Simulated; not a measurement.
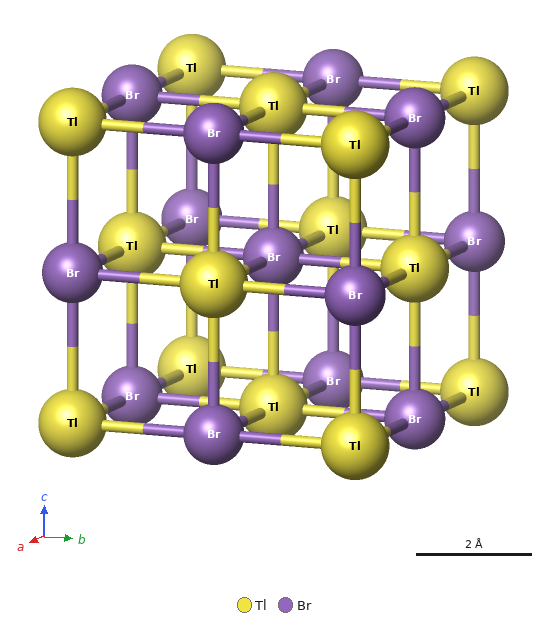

**Figure 1.** The structure as given in the input (ball-and-stick view of the cell 4 times as large as that of the calculation, set on its symmetry axes, seen slightly off an axis). An atom can appear more than once, as a periodic image. Near neighbours in the periodic cell (some may lie outside the picture): Tl has 6 Br at 2.67 Å; Br has 6 Tl at 2.67 Å.

## Geometry relaxation of TlBr (part 1 of 2)

System: TlBr (Fm-3m, 2 atoms in the cell).
Method: DFT, PBE, PAW with the program's default frozen-core files, scalar-relativistic, no spin polarisation.

The structure was built on a prototype by a generator; it need not be a known phase. Its volume is 0.49 times that of the source entry. It belongs to a series of runs on one base structure; here: rocksalt relaxed under pressure, PAW files.

**Input**
```yaml
crystal:
  lattice:
    - [0.0, 2.6687192035, 2.6687192035]
    - [2.6687192035, 0.0, 2.6687192035]
    - [2.6687192035, 2.6687192035, 0.0]
  atoms:
    - { symbol: Tl, position: [0.0, 0.0, 0.0] }
    - { symbol: Br, position: [0.5, 0.5, 0.5] }
kpoints:
  mp_grid: { grid: [15, 15, 15] }
scf:
  occupations: { method: fermi_dirac, width: 0.1 }
hamiltonian:
  xc: pbe
  pseudopotentials: { kind: paw }
output:
  forces: true
  stress: true
  eigenvalues: true
  write_density: true
  write_potential: true
  elf: true
  volumetric_format: npy
relax:
  f_tol: 0.005
  max_steps: 40
  cell: { p_target: 64.0, stress_tol: 0.032 }
```

Command:
```bash
dft run input.yaml --threads 1 --pin off --max-ram 3584MiB --backend cpu --events-out ev --progress --plain --runs-dir out
```

**Output**
```
Engine: dft, aarch64-unknown-linux-gnu
Pseudopotentials: kind: paw
Pseudopotential: Tl, paw, valence charge 13, recommended cutoff 420 eV (normal), Tl.paw
Pseudopotential: Br, paw, valence charge 7, recommended cutoff 420 eV (normal), Br.paw
Functional definition: PBE
  parameter kappa = 0.804
  parameter beta = 0.06672455060314922
  exchange = pbe_x(kappa = kappa, mu = beta*pi^2/3)
  correlation = pbe_c(beta = beta)
Crystal: 2 atoms, lattice volume = 38.014 Å³
Basis set: ecut = 420 eV, 725 PW (Γ), exchange–correlation on 54×54×54 points (8 copies of the dense FFT grid, shifted against one another)
Bands: 14, of which v1, the nominal top of the filled ones, is band 10 counted from 1 (9 counted from 0)
Symmetry: 48 space group operations
Space group: Fm-3m (ITA 225), of the structure as read, at distance tolerance 3.4e-5 Å
k-points: 120 of 3375
Non-local potential: Tl, projectors of the file, l = 0: 2, l = 1: 2, l = 2: 2, l = 3: 1
Non-local potential: Br, projectors of the file, l = 0: 2, l = 1: 2, l = 2: 2
PAW form: soft (Blöchl's): semilocal exchange-correlation on the pseudo side does not see the compensation charge
PAW one-centre angular grid: Tl, 590 points (default); XC on 64 Gauss nodes
PAW one-centre angular grid: Br, 110 points (default); XC on 64 Gauss nodes
Initial density: superposition of atomic densities (neutral atoms: chi_scale 0, normalization atom), corrected by the library's trained network
Initial wavefunctions: pseudopotential atomic-orbital guess
Functional: x = pbe(κ = 0.804, μ = 0.2195149727645171), c = pbe(β = 0.06672455060314922)
SCF iter   1: F=—  HF=-14225.048266 eV  |F-HF|=—  |Δ(HF+E_count)|=         —  Δρ=1.43e-3  dr2=3.54e-4  ethr=1.77e-3  ⟨swp⟩=6.4  Hψ=10459  notcnv=0
preconditioner: auto → Kerker (q_TF=auto, 2.451 Å⁻¹)  [metal: Δε(μ)=0.210 eV  Ē_g=15.084 eV  σ=0.100 eV  W_gap=0.43  n_scr=14 (ndim 8)  ℏωp=26.9 eV  f_vac=0.000  D(μ)=0.19/eV (n_scr^D=0)]
SCF iter   2: F=—  HF=-14225.048448 eV  |F-HF|=—  |Δ(HF+E_count)|=   1.82e-4  Δρ=7.54e-4  dr2=8.98e-5  ethr=1.77e-6  ⟨swp⟩=3.2  Hψ=4758  notcnv=0
SCF iter   3: F=—  HF=-14225.048511 eV  |F-HF|=—  |Δ(HF+E_count)|=   6.31e-5  Δρ=1.31e-4  dr2=3.71e-6  ethr=4.49e-7  ⟨swp⟩=2.8  Hψ=2858  notcnv=0
SCF iter   4: F=—  HF=-14225.048515 eV  |F-HF|=—  |Δ(HF+E_count)|=   3.50e-6  Δρ=3.49e-5  dr2=2.26e-7  ethr=1.85e-8  ⟨swp⟩=2.0  Hψ=2771  notcnv=0
iter 5 did not close the SCF: its close was put off for the readings that it lacked (scf_convergence_deferred on its scf_iter line)
SCF iter   5: F=-14225.048515 eV  HF=-14225.048515 eV  |F-HF|=2.78e-8  |Δ(HF+E_count)|=   5.04e-7  Δρ=8.64e-6  dr2=2.31e-8  ethr=1.13e-9  ⟨swp⟩=2.0  Hψ=2874  notcnv=0
SCF iter   6: F=-14225.048515 eV  HF=-14225.048515 eV  |F-HF|=2.36e-9  |Δ(HF+E_count)|=   3.30e-8  Δρ=2.35e-6  dr2=1.78e-9  ethr=1.15e-10  ⟨swp⟩=6.7  Hψ=11708  notcnv=0
SCF 1 converged in 6 iterations: F = -14225.048515 eV  dr2 = 1.78e-9
  greatest PAW one-centre occupation: 0.968 electrons in one spin orbital (limit 2), on the Tl atom at site 0 (counted from 0), in its partial waves of l = 2
relax step   1: F+E_penalty+E_count = -14225.04851507 eV  Δ(F+E_penalty+E_count) = +0.000e0 eV  max|allowed force component| = 2.761e-30 eV/Å  Δτ_max = 0.0000 Å  P = +63.726 GPa  Ω = 38.014 Å³  (6 SCF iters, dr2 threshold 1.00e-7 eV, accepted)
Crystal: 2 atoms, lattice volume = 37.859 Å³
Initial density: handed on by an earlier stage of this run
Initial wavefunctions: those handed on with the density
iter 1 solved again at ethr=1.20e-8 eV; its pass at ethr=3.10e-3 eV (dr2=2.39e-6 eV) is discarded
SCF iter   1: F=—  HF=-14224.986812 eV  |F-HF|=—  |Δ(HF+E_count)|=         —  Δρ=1.22e-4  dr2=2.64e-6  ethr=1.20e-8  ⟨swp⟩=3.0  Hψ=12365  notcnv=0
preconditioner: auto → Kerker (q_TF=auto, 2.453 Å⁻¹)  [metal: Δε(μ)=0.188 eV  Ē_g=15.099 eV  σ=0.100 eV  W_gap=0.39  n_scr=14 (ndim 8)  ℏωp=27.0 eV  f_vac=0.000  D(μ)=0.20/eV (n_scr^D=0)]
SCF iter   2: F=—  HF=-14224.986813 eV  |F-HF|=—  |Δ(HF+E_count)|=   1.57e-6  Δρ=7.51e-5  dr2=1.12e-6  ethr=1.20e-8  ⟨swp⟩=1.0  Hψ=1680  notcnv=0
SCF iter   3: F=-14224.986814 eV  HF=-14224.986814 eV  |F-HF|=5.24e-9  |Δ(HF+E_count)|=   3.36e-7  Δρ=8.56e-6  dr2=2.47e-8  ethr=9.39e-10  ⟨swp⟩=7.6  Hψ=12696  notcnv=0
SCF 2 converged in 3 iterations: F = -14224.986814 eV  dr2 = 2.47e-8
relax step   2: F+E_penalty+E_count = -14224.98681351 eV  Δ(F+E_penalty+E_count) = +6.170e-2 eV  max|allowed force component| = 1.959e-29 eV/Å  Δτ_max = 0.0000 Å  P = +64.679 GPa  Ω = 37.859 Å³  energy of the carried Pulay correction = +6.707e-5 eV  (3 SCF iters, dr2 threshold 1.88e-7 eV, rejected (line search))
Crystal: 2 atoms, lattice volume = 37.969 Å³
iter 1 solved again at ethr=4.79e-9 eV; its pass at ethr=3.10e-3 eV (dr2=9.58e-7 eV) is discarded
SCF iter   1: F=—  HF=-14225.030801 eV  |F-HF|=—  |Δ(HF+E_count)|=         —  Δρ=8.03e-5  dr2=1.07e-6  ethr=4.79e-9  ⟨swp⟩=3.0  Hψ=12374  notcnv=0
preconditioner: auto → Kerker (q_TF=auto, 2.452 Å⁻¹)  [metal: Δε(μ)=0.201 eV  Ē_g=15.084 eV  σ=0.100 eV  W_gap=0.42  n_scr=14 (ndim 8)  ℏωp=26.9 eV  f_vac=0.000  D(μ)=0.20/eV (n_scr^D=0)]
SCF iter   2: F=—  HF=-14225.030802 eV  |F-HF|=—  |Δ(HF+E_count)|=   1.36e-6  Δρ=4.93e-5  dr2=4.50e-7  ethr=4.79e-9  ⟨swp⟩=1.0  Hψ=1680  notcnv=0
SCF iter   3: F=—  HF=-14225.030802 eV  |F-HF|=—  |Δ(HF+E_count)|=   1.41e-7  Δρ=5.69e-6  dr2=1.07e-8  ethr=2.25e-9  ⟨swp⟩=2.7  Hψ=2742  notcnv=0
SCF iter   4: F=—  HF=-14225.030802 eV  |F-HF|=—  |Δ(HF+E_count)|=   3.71e-9  Δρ=1.67e-6  dr2=7.11e-10  ethr=5.37e-11  ⟨swp⟩=2.4  Hψ=2780  notcnv=0
SCF iter   5: F=—  HF=-14225.030802 eV  |F-HF|=—  |Δ(HF+E_count)|=  3.27e-10  Δρ=2.86e-7  dr2=3.38e-11  ethr=3.55e-12  ⟨swp⟩=2.6  Hψ=3019  notcnv=0
SCF iter   6: F=-14225.030802 eV  HF=-14225.030802 eV  |F-HF|=1.82e-12  |Δ(HF+E_count)|=  1.46e-11  Δρ=7.44e-8  dr2=2.76e-12  ethr=1.00e-12  ⟨swp⟩=6.0  Hψ=7964  notcnv=0
SCF 3 converged in 6 iterations: F = -14225.030802 eV  dr2 = 2.76e-12
relax step   3: F+E_penalty+E_count = -14225.03080233 eV  Δ(F+E_penalty+E_count) = +1.771e-2 eV  max|allowed force component| = 8.677e-30 eV/Å  Δτ_max = 0.0000 Å  P = +63.999 GPa  Ω = 37.969 Å³  energy of the carried Pulay correction = +1.933e-5 eV  (6 SCF iters, accepted)
Initial wavefunctions: pseudopotential atomic-orbital guess (no wavefunctions were taken with the density)
iter 1 solved again at ethr=1.07e-7 eV; its pass at ethr=3.10e-3 eV (dr2=2.13e-5 eV) is discarded
SCF iter   1: F=—  HF=-14225.030779 eV  |F-HF|=—  |Δ(HF+E_count)|=         —  Δρ=2.12e-6  dr2=2.59e-10  ethr=1.07e-7  ⟨swp⟩=4.4  Hψ=16250  notcnv=0
eigensolver tolerance schedule: the retry pair's looser diagonalisation over-reported the residual by 82418.94 of it (diagonalisation noise at an unbounded share of the residual, at the tolerance the schedule requests for it); recorded, not acted on — ethr = c·dr2/N_el stays at c = 1.0e-1
SCF iter   2: F=—  HF=-14225.030781 eV  |F-HF|=—  |Δ(HF+E_count)|=   1.95e-6  Δρ=1.12e-6  dr2=9.00e-11  ethr=1.29e-12  ⟨swp⟩=4.0  Hψ=5091  notcnv=0
SCF iter   3: F=—  HF=-14225.030781 eV  |F-HF|=—  |Δ(HF+E_count)|=  1.49e-10  Δρ=3.08e-7  dr2=2.74e-11  ethr=1.00e-12  ⟨swp⟩=2.1  Hψ=2802  notcnv=0
SCF iter   4: F=-14225.030781 eV  HF=-14225.030781 eV  |F-HF|=5.46e-12  |Δ(HF+E_count)|=  9.09e-12  Δρ=1.49e-7  dr2=6.53e-12  ethr=1.00e-12  ⟨swp⟩=5.8  Hψ=9080  notcnv=0
SCF 4 converged in 4 iterations: F = -14225.030781 eV  dr2 = 6.53e-12
relax step   4: F+E_penalty+E_count = -14225.03078136 eV  Δ(F+E_penalty+E_count) = +2.097e-5 eV  max|allowed force component| = 2.472e-29 eV/Å  Δτ_max = 0.0000 Å  P = +63.999 GPa  Ω = 37.969 Å³  stress off target by 8.31e-4 GPa  SCF on the basis re-selected at this cell (its energy is not comparable with the rows above)  (4 SCF iters)
```

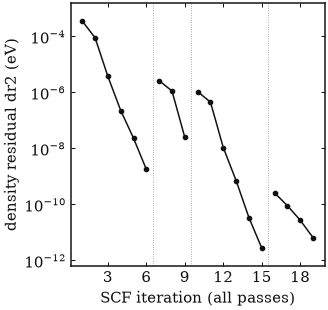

**Figure 2.** Convergence of the self-consistent field: density residual dr2 against the SCF iteration. The dotted lines part the SCF passes of the relaxation: geometry steps, rejected trials and re-solves on a re-selected basis. The passes take 6, 3, 6 and 4 iterations.

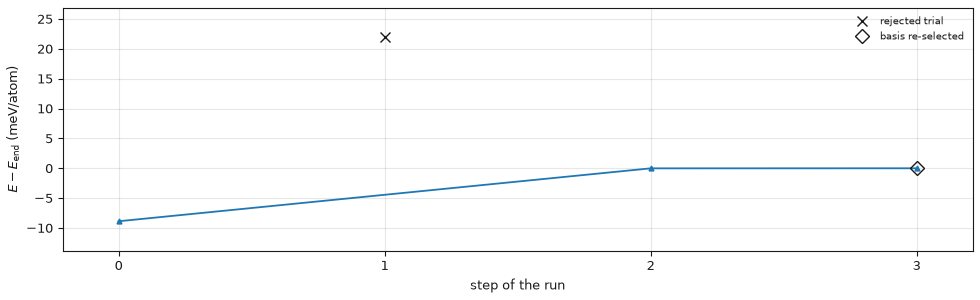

**Figure 3.** Progress of the relaxation, step by step (the first geometry is step 0 here and step 1 in the log). No atom moves by more than 0.005 Å relative to the cell. Cell: a = b = c 5.337 → 5.335 Å (0.0 %). Volume −0.1 %. The space group stays Fm-3m (No. 225). Over 2 geometry steps the energy rises by 8.9 meV per atom. All forces vanish by symmetry, so only the cell relaxes. The pressure goes from 63.73 to 64.00 GPa. The line search rejected the trial step at point 1 (counted from 0) and went back. A last SCF at the same geometry on a re-selected plane-wave basis shifts the energy by +0.0 meV per atom.

```
basis re-selected at this cell: Δ(F+E_penalty+E_count) = +2.097e-5 eV, ΔP = +0.000 GPa vs the last step (what re-selecting the basis moved, of the pressure what is left beyond the Pulay correction that the steps carried, after the strain that the cell walked since its last selection, with what the two solves' SCF thresholds leave and, on support functions, any second-order correction that the steps lacked; it is no measure of the basis error at this ecutwfc). This SCF's stress stands 8.31e-4 GPa from its target on what of the cell is left free (relax.cell.stress_tol is 3.20e-2 GPa) and its largest allowed force component is 2.47e-29 eV/Å (relax.f_tol is 5.00e-3 eV/Å): within both
SCF converged after 4 iterations
Free energy (F): -14225.030781 eV
Harris-Foulkes:  -14225.030781 eV  (|F-HF|=5.46e-12)
Internal energy: -14225.023863 eV  (E = F + TS)
E sigma→0 (E₀):  -14225.027322 eV
Entropy (-TS):   -0.006918 eV (-3.459 meV/atom)
Fermi energy:    15.194665 eV
--- Per-component energies (eV) ---
  E_band       = 92.065229
  E_kinetic    = 483.147022
  E_local      = -896.304040  (includes V_loc(G=0)·N_el)
  E_nonlocal   = 391.520976
  E_hartree    = 326.024930
  E_xc         = -502.756595
  E_vxc        = -255.625473  (∫ρ·V_xc dr)
  E_paw        = -12410.236600  (= ΣΔE_a)
  E_vpaw       = -282.723237  (= ΣTr[D̂ρ^β])
  E_aug_tail   = 0.000032  (compensation charges beyond the density's cutoff)
  E_ewald      = -1616.419588
  E_smearing   = -0.006918  (= −TS)
  E_closure    = 0.000000  (closes the sum)
  Σ components = -14225.030781   (vs F -14225.030781, Δ=0.00e0)
```

Time and hardware: the run behind this (2 atoms in its input) took 14 s of wall time on one thread of Arm Neoverse V2, with a peak memory of 0.35 GiB. The host was shared, so the time is rough. The program was a development build.
